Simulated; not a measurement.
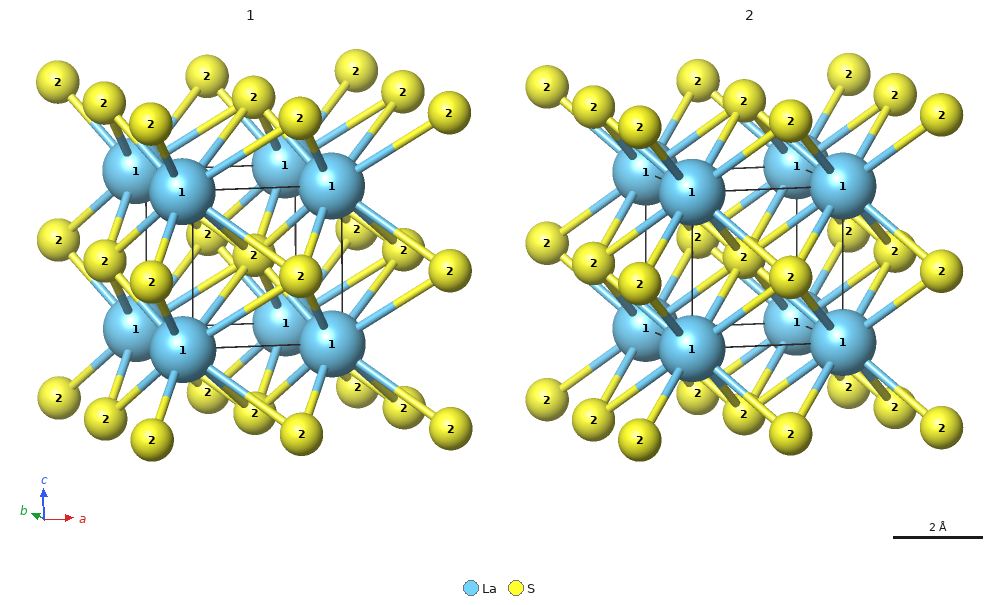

Two geometries of solid LaS (built on the CsCl type): one is the relaxed structure, the other was perturbed away from it. A ball-and-stick model of the cell of the calculation, seen slightly off an axis.

All numbers below come from DFT PBE, scalar-relativistic, plane waves, PAW. Settings: plane-wave cutoff 420 eV; k-point mesh 10 × 10 × 10; occupations gaussian; smearing width 0.05 eV; no spin polarisation.

Q: Which is the distorted one, and what does the distortion cost?

A: Structure 1 is the perturbed one. The cell is strained by +1.3 % roughly along [0 1 2], +0.2 % roughly along [0 2 −1], −1.1 % roughly along a (volume +0.4 %) and atoms are displaced by 0.24 Å relative to the cell: La1 0.24 Å along −a, S2 0.24 Å along +a. No relaxation follows. It costs 163 meV per atom. The pressure goes from −0.1 to 5.1 GPa. The principal stresses (compression positive) are 6.5 GPa along [−1 3 −3], 5.3 GPa along [1 2 2], 3.5 GPa roughly along [2 0 −1]. The largest forces, 1.2 eV/Å, act on La1 and S2; on La1 it points roughly along +a. The forces point straight back along the displacements (cosine −0.99). It is metallic before and after. Some distances before and after: La–S 3.100 → 2.825 to 3.420 Å. The space group (tolerance 0.01 Å) goes from Pm-3m (No. 221) to P1 (No. 1).

Cost: of two timed runs behind this (PBE single point; inputs of 2 atoms), the shorter took 1.1 s of wall time and the longer 17 s, on 2 threads of Arm Neoverse V1. Launch command: `dft run input.yaml --threads 2 --pin off --max-ram 2662MiB --backend cpu --events-out ev --progress --plain --runs-dir out`. The hosts were shared with other jobs. The program was a development build.
